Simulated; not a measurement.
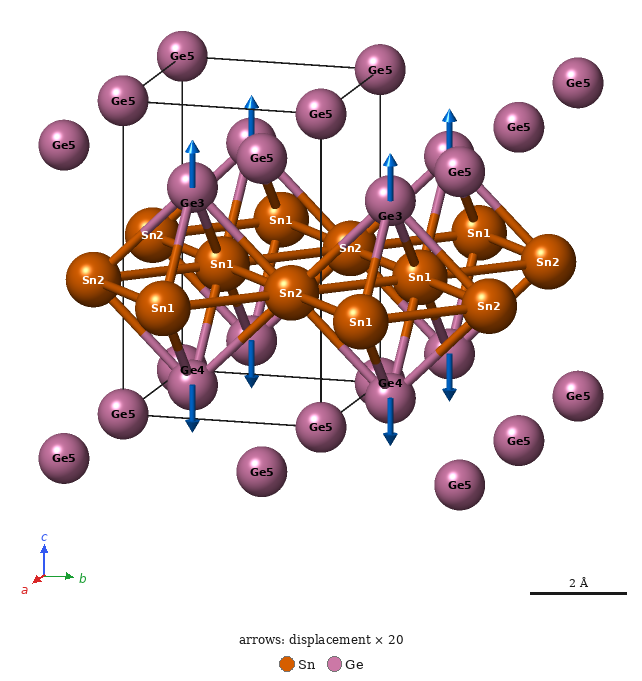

This is a relaxation of solid Sn2Ge3 (a generated structure, set up in P4/mmm). The starting structure is drawn; blue arrows show the displacements (the part carried along by the change of the cell is left out), 20 times their true length.

A ball-and-stick model of the cell of the calculation, repeated 2 × 2 × 1 with one cell outlined, seen slightly off an axis.

All numbers below come from an electronic-structure code, DFT PBE, scalar-relativistic, plane waves, PAW. Set-up: plane-wave cutoff 420 eV; k-point mesh 10 × 10 × 6; occupations gaussian; smearing width 0.1 eV; no spin polarisation; cell and atoms relaxed; force threshold 0.01 eV/Å; at most 80 steps.

Q: Which element moves most?

A: Germanium: up to 0.051 Å, against 0.000 Å for tin.

Q: Describe the change and its energy.

A: Over 4 accepted moves (6 points after the start) the energy falls by 80.9 meV per cell of the calculation. The largest force component goes from 0.099 to 0.0028 eV/Å. The pressure goes from 0.26 to 0.01 GPa. The line search rejected the trial step at point 2 of the run, counted from 0. At 1 point the geometry stayed and the basis and grid were re-selected for the new cell (energy shift of 0.3 meV per cell of the calculation at most each time). The largest moves relative to the cell, 0.051 Å, are those of Ge3 and Ge4. Ge3 goes along +c. Sn stays in place. Cell: a = b 4.320 → 4.206 Å (−2.6 %), c 6.724 → 7.077 Å (+5.2 %). Volume −0.2 %. Near-neighbour distances that change, for instance: Sn1–Sn2 3.055 → 2.974 Å, Sn1–Ge3 3.028 → 3.105 Å, Ge3–Ge4 2.480 → 2.508 Å. Among the angles between lasting bonds that change: Sn1–Ge3–Sn1 91.0° → 85.3°, Sn1–Ge3–Sn2 60.6° → 57.2°, Sn1–Ge3–Ge4 134.5° → 137.4°. The space group stays P4/mmm (No. 123).

The PBE cell relaxation behind this (5 atoms in its input) took 3.8 min of wall time on one thread of Arm Neoverse V1, with a peak memory of 0.59 GiB. The command was `dft run input.yaml --threads 1 --pin off --max-ram 2560MiB --backend cpu --events-out ev --progress --plain --runs-dir out`. The host was shared, so the time is rough. The program was a development build.
